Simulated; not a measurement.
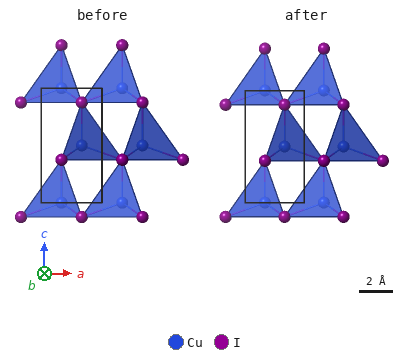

The structure of solid CuI (built on the wurtzite type) before (left) and after (right) a relaxation, at one scale.

Style: polyhedral. Shown: the cell of the calculation, repeated 2 × 1 × 1 with one cell outlined, along the b axis.

Computed with an electronic-structure code, DFT, PBEsol, plane waves, PAW.

Input
```yaml
crystal:
  lattice:
    - [4.3137147364, 0.0, 0.0]
    - [-2.1568573682, 3.7357865464, 0.0]
    - [0.0, 0.0, 7.0442961645]
  atoms:
    - { symbol: Cu, position: [0.3333333333, 0.6666666667, 0.0] }
    - { symbol: Cu, position: [0.6666666667, 0.3333333333, 0.5] }
    - { symbol: I, position: [0.3333333333, 0.6666666667, 0.375] }
    - { symbol: I, position: [0.6666666667, 0.3333333333, 0.875] }
kpoints:
  mp_grid: { grid: [6, 6, 4] }
hamiltonian:
  xc: pbesol
scf:
  occupations: { method: fermi_dirac, width: 0.03 }
relax:
  f_tol: 0.01
  cell: {}
  max_steps: 120
```

Launched with:
```bash
dft run input.yaml --threads 2 --pin off --max-ram 2211MiB --backend cpu --events-out ev --progress --plain --runs-dir out
```

**Describe what moved and what it gained.**

The energy falls by 23.8 meV per atom in 3 accepted moves (4 points after the start). The largest force component goes from 0.0059 to 0.00022 eV/Å. Pressure: −3.19 GPa at the start and 0.01 GPa at the end. The SCF was repeated once at an unchanged geometry on a basis and grid sized afresh for the cell, which shifted the energy by 0.7 meV per atom at most. The largest moves relative to the cell, 0.009 Å, are those of Cu1, Cu2, I3 and I4. Cu2 goes along +c. By element the largest moves are Cu 0.009 Å, I 0.009 Å. Cell: a = b 4.314 → 4.188 Å (−2.9 %), c 7.044 → 6.897 Å (−2.1 %). Volume −7.7 %. Among the contacts that change: Cu1–I3 2.642 → 2.569 Å. The space group stays P6_3mc (No. 186).

Timing: a run of the PBEsol relaxation behind this (4 atoms in its input) took 35 s on 2 threads of Arm Neoverse N1, with a peak memory of 0.4 GiB. The host was shared with other jobs. The program was a development build.
